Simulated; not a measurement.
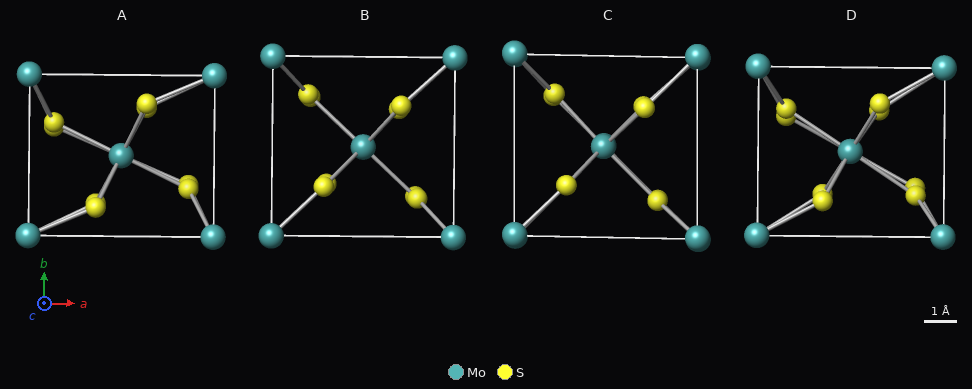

4 geometries from one relaxation of crystalline MoS2 (built on the MgH2-136 type type), in shuffled order. A ball-and-stick model of the cell of the calculation, seen along the c axis.

Case: shaken.

Computed with an electronic-structure code, DFT, PBEsol, plane waves, PAW. Settings: plane-wave cutoff 420 eV; k-point mesh 4 × 4 × 4; occupations fermi dirac; smearing width 0.05 eV; no spin polarisation; cell and atoms relaxed; force threshold 0.01 eV/Å; at most 120 steps.

Put them in the order of the run, from the start to the converged end.

Answer. C, B, D, A. They are steps 0, 9, 13, 21, at +1.473 eV per cell of the calculation, +1.103 eV per cell of the calculation, +0.543 eV per cell of the calculation relative to the last. The energy falls by 1.473 eV per cell of the calculation in 17 accepted moves (21 points after the start). Largest force component: 0.93 eV/Å at the start, 0.01 eV/Å at the end. The pressure goes from −1.29 to −0.01 GPa. The line search rejected the trial steps at points 4, 6, 15 of the run, counted from 0. The SCF was repeated once at an unchanged geometry on a basis and grid sized afresh for the cell, which shifted the energy by 1.6 meV per cell of the calculation at most. The largest move relative to the cell is that of an S atom, 0.74 Å along [2 3 0]. Largest moves by element: S 0.74 Å, Mo 0.19 Å. The volume changes by −10.4 %, with a 5.877 → 5.946 Å (+1.2 %), b 5.830 → 5.184 Å (−11.1 %), c 6.344 → 6.315 Å (−0.5 %), α 90.2° → 90.0°, γ 91.1° → 90.0°. Some distances before and after: S–S 4.184 → 2.452 Å, S–S 4.104 → 2.452 Å, S–S 4.215 → 2.645 Å, S–S 4.130 → 2.645 Å. Among the angles between lasting bonds that change: Mo–S–Mo 141.4° → 123.6°, Mo–S–Mo 138.1° → 121.3°, Mo–S–Mo 139.6° → 123.6°. The space group (tolerance 0.01 Å) goes from P1 (No. 1) to P2_12_12 (No. 18).

The PBEsol relaxation behind this (12 atoms in its input) took 5.7 min of wall time on one NVIDIA H100 GPU, with 2 threads of AMD EPYC 7R13 (Zen 3). The host was shared, so the time is rough. The program was a development build.
